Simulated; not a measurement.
**Si: nudged elastic band (part 3 of 3)**

Continued. System: Si (defect cell, 17 atoms in the cell). Method: DFT PBEsol, scalar-relativistic, plane waves, PAW, no spin polarisation; cutoff 420 eV, 2×2×2 k-mesh, Gaussian smearing of 0.05 eV. It belongs to a series of runs on one base structure; here: band between the two ends.

Geometry of the input (Å; fractional positions):
```
0.0000  5.4300  5.4300
5.4300  0.0000  5.4300
5.4300  5.4300  0.0000
Si 0.0026  -0.0030  -0.0030
Si 0.1300  0.1234  0.1233
Si 0.0025  -0.0029  0.5035
Si 0.1244  0.1262  0.6247
Si 0.0024  0.5036  -0.0030
Si 0.1244  0.6248  0.1262
Si 0.0001  0.5000  0.5000
Si 0.1243  0.6248  0.6247
Si 0.4987  0.0007  0.0005
Si 0.6225  0.1231  0.1230
Si 0.4968  -0.0030  0.5032
Si 0.6224  0.1231  0.6319
Si 0.4968  0.5034  -0.0031
Si 0.6223  0.6320  0.1230
Si 0.4966  0.5034  0.5033
Si 0.6263  0.6247  0.6246
Si 0.7488  0.2507  0.2505
```

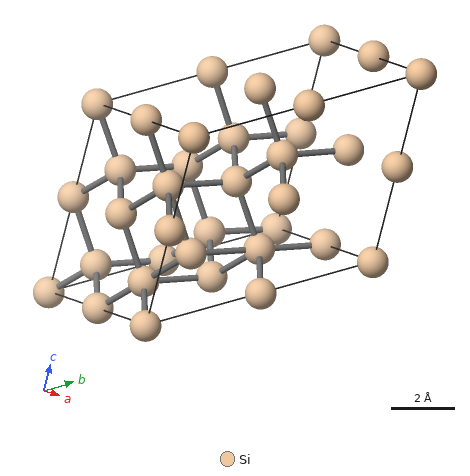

Fig. 1: The input geometry (ball-and-stick view of the cell of the calculation, seen slightly off an axis).

### Output, continued
```
  k-point 2: bands = ["-5.3756", "-4.6371", "-3.2003", "-3.0778", "-2.8237", "-2.6399", "-2.6094", "-2.5357", "-0.4051", "-0.3312", "0.0536", "0.1544", "0.3337", "0.3665", "1.4335", "2.3571", "2.3809", "2.6505", "2.7217", "3.0611", "3.1086", "3.1245", "4.0402", "4.1136", "4.2680", "4.3660", "4.4704", "4.5430", "5.6673", "5.6681", "5.7392", "5.7804", "6.2675", "6.7611", "7.3521", "7.6900", "8.0004", "8.1767", "8.3991", "8.4747", "9.5685", "9.5886", "9.7815", "9.8078", "9.8612", "10.4417", "10.6186", "10.6273", "10.6324", "11.1047", "11.3131"]
  k-point 7: bands = ["-5.3756", "-4.6371", "-3.2003", "-3.0778", "-2.8237", "-2.6399", "-2.6094", "-2.5357", "-0.4051", "-0.3312", "0.0536", "0.1544", "0.3337", "0.3665", "1.4335", "2.3571", "2.3809", "2.6505", "2.7217", "3.0611", "3.1086", "3.1245", "4.0401", "4.1136", "4.2680", "4.3660", "4.4704", "4.5430", "5.6673", "5.6681", "5.7392", "5.7804", "6.2675", "6.7611", "7.3521", "7.6900", "8.0004", "8.1767", "8.3991", "8.4747", "9.5685", "9.5886", "9.7815", "9.8078", "9.8612", "10.4417", "10.6186", "10.6273", "10.6324", "11.1047", "11.3131"]
this run last wrote the band of iteration 7 to [file]; this run last wrote the band within `neb.f_tol` of iteration 6 to [file]
--- NEB band (7 images, 7 band iterations, 414 SCF iterations) ---
  forward barrier  = 0.299684 eV
  backward barrier = 0.299628 eV
  lagrangian_above_aufbau_ev (what the smearing adds, to first order; not taken off the barriers): saddle image -0.001514 eV, end points -0.010122 and -0.010083 eV
  climbing image's point = a first-order saddle point (lowest curvatures found: -0.21 and 0.54 eV/Å²)
  energies are F+E_penalty+E_count in eV, relative to image 0
  image     s (Å)  Δ vs image 0  max|band force component| (eV/Å)
      0    0.0000      0.000000                                 —
      1    0.5758      0.114735                          4.346e-3
      2    1.1516      0.261908                          1.393e-2
  *   3    1.7220      0.299684                          7.022e-3
      4    2.2912      0.262323                          2.777e-2
      5    2.8703      0.116751                          7.391e-3
      6    3.4493      0.000056                                 —
  saddle-point geometry (image 3):
  cell:  # Å, volume = 320.2060 Å³
    - [0.0, 5.43, 5.43]
    - [5.43, 0.0, 5.43]
    - [5.43, 5.43, 0.0]
  atoms:
    - { symbol: Si, position: [-0.011383295573170076, -0.0019492501204625666, -0.002243199662461651] }
    - { symbol: Si, position: [0.05936649601301093, 0.1469678305513878, 0.1466673075896535] }
    - { symbol: Si, position: [-0.011380980317959238, -0.0019483608364309441, 0.5152468371508261] }
    - { symbol: Si, position: [0.13659481096322668, 0.10961144708140635, 0.6267348835295208] }
    - { symbol: Si, position: [-0.011383274485132322, 0.5155454198123127, -0.002243470767559902] }
    - { symbol: Si, position: [0.13659650164054776, 0.6270308749479057, 0.10931104326269175] }
    - { symbol: Si, position: [0.06564467740859697, 0.4782073988561652, 0.47790478516263407] }
    - { symbol: Si, position: [0.13659330024355354, 0.6270267835779407, 0.6267335316694953] }
    - { symbol: Si, position: [0.4390917131514278, 0.020387705464219003, 0.020103680699128462] }
    - { symbol: Si, position: [0.6165630140317923, 0.11557782276544615, 0.11529156791091277] }
    - { symbol: Si, position: [0.5086393249529, -0.02741880776128844, 0.5092325568259615] }
    - { symbol: Si, position: [0.6165649221226841, 0.1155736389605726, 0.6522559739706604] }
    - { symbol: Si, position: [0.5086400459657874, 0.5095166931899244, -0.02770264063312189] }
    - { symbol: Si, position: [0.6165634139357975, 0.6525392276701169, 0.11528967586340044] }
    - { symbol: Si, position: [0.5086387412048001, 0.5095173029374969, 0.5092322184884287] }
    - { symbol: Si, position: [0.6859879862730409, 0.6047553306090223, 0.6044711295145699] }
    - { symbol: Si, position: [0.5627194574690959, 0.31251057229426565, 0.3122317794252604] }
```

### The last band as extended XYZ (Å, eV, eV/Å)
```
17
Lattice="0.0000 5.4300 5.4300 5.4300 0.0000 5.4300 5.4300 5.4300 0.0000" Properties=species:S:1:pos:R:3:forces:R:3 image=0 energy=-10561.60683
Si   -0.0326   -0.0020   -0.0018    0.0233   0.0014   0.0018
Si    1.3398    1.3757    1.3760   -0.0141   0.0148   0.0153
Si    2.7180    2.7475   -0.0024   -0.0023  -0.0184   0.0036
Si    4.0774    4.0681    1.3608    0.0194  -0.0215   0.0240
Si    2.7183   -0.0029    2.7476   -0.0032   0.0041  -0.0169
Si    4.0776    1.3606    4.0681    0.0189   0.0236  -0.0217
Si    5.4298    2.7153    2.7153    0.0017  -0.0009  -0.0006
Si    6.7850    4.0674    4.0676   -0.0222  -0.0200  -0.0208
Si    0.0064    2.7109    2.7118    0.0034  -0.0019  -0.0012
Si    1.3360    4.0481    4.0487   -0.0042  -0.0070  -0.0061
Si    2.7163    5.4303    2.6813    0.0007  -0.0036   0.0118
Si    4.0993    6.8104    4.0477    0.0060   0.0022  -0.0031
Si    2.7166    2.6807    5.4307   -0.0002   0.0122  -0.0042
Si    4.0996    4.0468    6.8110    0.0049  -0.0029   0.0018
Si    5.4661    5.4294    5.4302   -0.0142  -0.0007  -0.0023
Si    6.7837    6.7923    6.7928   -0.0195   0.0199   0.0199
Si    2.7213    5.4260    5.4269    0.0017  -0.0012  -0.0012
17
Lattice="0.0000 5.4300 5.4300 5.4300 0.0000 5.4300 5.4300 5.4300 0.0000" Properties=species:S:1:pos:R:3:forces:R:3 image=1 energy=-10561.49209
Si   -0.0441   -0.0350   -0.0342    0.0346   0.0051   0.0051
Si    1.4942    1.2210    1.2218   -0.0942   0.0942   0.0942
Si    2.7501    2.7593   -0.0341   -0.0051  -0.0347   0.0051
Si    4.0328    4.1124    1.3701    0.0205  -0.0205  -0.0273
Si    2.7501   -0.0349    2.7602   -0.0050   0.0050  -0.0347
Si    4.0328    1.3693    4.1132    0.0205  -0.0273  -0.0205
Si    5.3461    2.7991    2.7999    0.0427  -0.0428  -0.0428
Si    6.7758    4.1124    4.1133    0.0273  -0.0205  -0.0205
Si    0.1503    2.5648    2.5656   -0.0618   0.0619   0.0618
Si    1.2763    3.9985    3.9993    0.0901   0.0182   0.0183
Si    2.6668    5.4784    2.6770    0.0216  -0.0216  -0.0306
Si    4.1466    6.8688    3.9993   -0.0183  -0.0902   0.0183
Si    2.6668    2.6762    5.4792    0.0216  -0.0305  -0.0216
Si    4.1466    3.9985    6.8697   -0.0183   0.0183  -0.0901
Si    5.4689    5.4784    5.4792    0.0305  -0.0216  -0.0216
Si    6.6987    6.8764    6.8772    0.0461  -0.0460  -0.0460
Si    2.9062    5.2389    5.2397   -0.1530   0.1530   0.1529
17
Lattice="0.0000 5.4300 5.4300 5.4300 0.0000 5.4300 5.4300 5.4300 0.0000" Properties=species:S:1:pos:R:3:forces:R:3 image=2 energy=-10561.34492
Si   -0.0766   -0.0555   -0.0543   -0.0141  -0.0032  -0.0032
Si    1.6356    1.0786    1.0799    0.0079  -0.0080  -0.0080
Si    2.7697    2.7908   -0.0543    0.0033   0.0140  -0.0031
Si    4.0103    4.1339    1.3936    0.0131  -0.0131   0.0166
Si    2.7697   -0.0555    2.7920    0.0033  -0.0031   0.0140
Si    4.0103    1.3924    4.1352    0.0130   0.0165  -0.0131
Si    5.2992    2.8451    2.8462    0.0139  -0.0142  -0.0142
Si    6.7518    4.1340    4.1352   -0.0165  -0.0131  -0.0132
Si    0.2527    2.4614    2.4627    0.0078  -0.0077  -0.0077
Si    1.1587    3.9589    3.9600   -0.0148   0.0057   0.0058
Si    2.6450    5.4992    2.7084    0.0003  -0.0003  -0.0057
Si    4.1853    6.9855    3.9600   -0.0058   0.0147   0.0059
Si    2.6450    2.7072    5.5004    0.0003  -0.0058  -0.0003
Si    4.1853    3.9588    6.9868   -0.0058   0.0058   0.0147
Si    5.4370    5.4992    5.5004    0.0056  -0.0002  -0.0002
Si    6.6500    6.9242    6.9254    0.0122  -0.0121  -0.0121
Si    3.1423    5.0018    5.0031   -0.0238   0.0239   0.0237
17
Lattice="0.0000 5.4300 5.4300 5.4300 0.0000 5.4300 5.4300 5.4300 0.0000" Properties=species:S:1:pos:R:3:forces:R:3 image=4 energy=-10561.34451
Si    0.0337   -0.0636   -0.0616    0.0178   0.0133   0.0132
Si    1.4879    1.2244    1.2264   -0.0225   0.0231   0.0229
Si    2.7758    2.6787   -0.0616   -0.0130  -0.0181   0.0132
Si    4.0162    4.1261    1.2822   -0.0074   0.0071  -0.0213
Si    2.7758   -0.0636    2.6806   -0.0130   0.0133  -0.0180
Si    4.0162    1.2802    4.1280   -0.0074  -0.0213   0.0071
Si    5.1483    2.9940    2.9960   -0.0073   0.0073   0.0074
Si    6.8619    4.1261    4.1280    0.0215   0.0071   0.0072
Si    0.1365    2.5759    2.5779   -0.0118   0.0114   0.0115
Si    1.3494    4.0019    4.0038   -0.0163  -0.0088  -0.0088
Si    2.5999    5.5427    2.5149    0.0108  -0.0111  -0.0007
Si    4.1405    6.7930    4.0038    0.0086   0.0165  -0.0086
Si    2.5999    2.5129    5.5445    0.0108  -0.0008  -0.0110
Si    4.1405    4.0019    6.7949    0.0087  -0.0087   0.0164
Si    5.6293    5.5426    5.5445    0.0006  -0.0110  -0.0108
Si    6.5321    7.0403    7.0422   -0.0152   0.0152   0.0152
Si    3.6397    4.5025    4.5045    0.0350  -0.0346  -0.0349
17
Lattice="0.0000 5.4300 5.4300 5.4300 0.0000 5.4300 5.4300 5.4300 0.0000" Properties=species:S:1:pos:R:3:forces:R:3 image=5 energy=-10561.49008
Si    0.0100   -0.0420   -0.0397   -0.0273   0.0213   0.0213
Si    1.4403    1.2711    1.2734   -0.0434   0.0436   0.0435
Si    2.7533    2.7014   -0.0397   -0.0212   0.0272   0.0213
Si    4.0353    4.1061    1.3136    0.0048  -0.0048   0.0339
Si    2.7533   -0.0420    2.7037   -0.0212   0.0213   0.0272
Si    4.0354    1.3112    4.1083    0.0048   0.0340  -0.0048
Si    5.2898    2.8516    2.8539    0.0974  -0.0975  -0.0975
Si    6.8300    4.1061    4.1084   -0.0338  -0.0049  -0.0049
Si    0.0876    2.6239    2.6261   -0.0470   0.0469   0.0469
Si    1.3169    4.0221    4.0244   -0.0308   0.0197   0.0198
Si    2.6388    5.5028    2.6336    0.0167  -0.0170   0.0922
Si    4.1193    6.8246    4.0244   -0.0198   0.0310   0.0197
Si    2.6387    2.6312    5.5051    0.0167   0.0921  -0.0169
Si    4.1193    4.0221    6.8269   -0.0198   0.0197   0.0309
Si    5.5100    5.5028    5.5050   -0.0922  -0.0169  -0.0168
Si    6.6339    6.9375    6.9398    0.0643  -0.0641  -0.0642
Si    3.8778    4.2634    4.2658    0.1518  -0.1515  -0.1517
17
Lattice="0.0000 5.4300 5.4300 5.4300 0.0000 5.4300 5.4300 5.4300 0.0000" Properties=species:S:1:pos:R:3:forces:R:3 image=6 energy=-10561.60677
Si    0.0009    0.0043    0.0067    0.0239   0.0225   0.0172
Si    1.3571    1.3568    1.3578   -0.0022  -0.0005   0.0012
Si    2.7093    2.7115    0.0047   -0.0179  -0.0280   0.0231
Si    4.0683    4.0741    1.3263   -0.0024  -0.0026   0.0181
Si    2.7082    0.0035    2.7131   -0.0142   0.0248  -0.0266
Si    4.0675    1.3243    4.0767    0.0011   0.0131  -0.0036
Si    5.4456    2.6962    2.6985    0.0148  -0.0173  -0.0150
Si    6.8186    4.0733    4.0750   -0.0263  -0.0007   0.0018
Si    0.0022    2.7081    2.7110    0.0206  -0.0185  -0.0210
Si    1.3187    4.0710    4.0744    0.0182   0.0050  -0.0009
Si    2.6862    5.4536    2.6930   -0.0096   0.0019  -0.0021
Si    4.0697    6.8196    4.0728   -0.0036  -0.0106   0.0053
Si    2.6852    2.6899    5.4575   -0.0065  -0.0030   0.0035
Si    4.0689    4.0702    6.8232    0.0003   0.0070  -0.0127
Si    5.4495    5.4520    5.4549    0.0058   0.0063   0.0107
Si    6.7779    6.7893    6.7932   -0.0028  -0.0006   0.0019
Si    4.0623    4.0743    4.0786    0.0009   0.0011  -0.0012
```

### Results in brief

| quantity | value |
| --- | --- |
| outcome | converged |
| highest image above the start | 0.300 eV |
| highest image above the end | 0.300 eV |
| electrons treated | 68 |
| wall time | 2.7 min |
| peak memory | 0.91 GiB |

### Remarks

The k-point mesh may be coarse for a cell of this size, so the results may not be converged.

Hardware: one thread of AMD EPYC 9R45 (Zen 5). The host was shared, and the program was a development build.
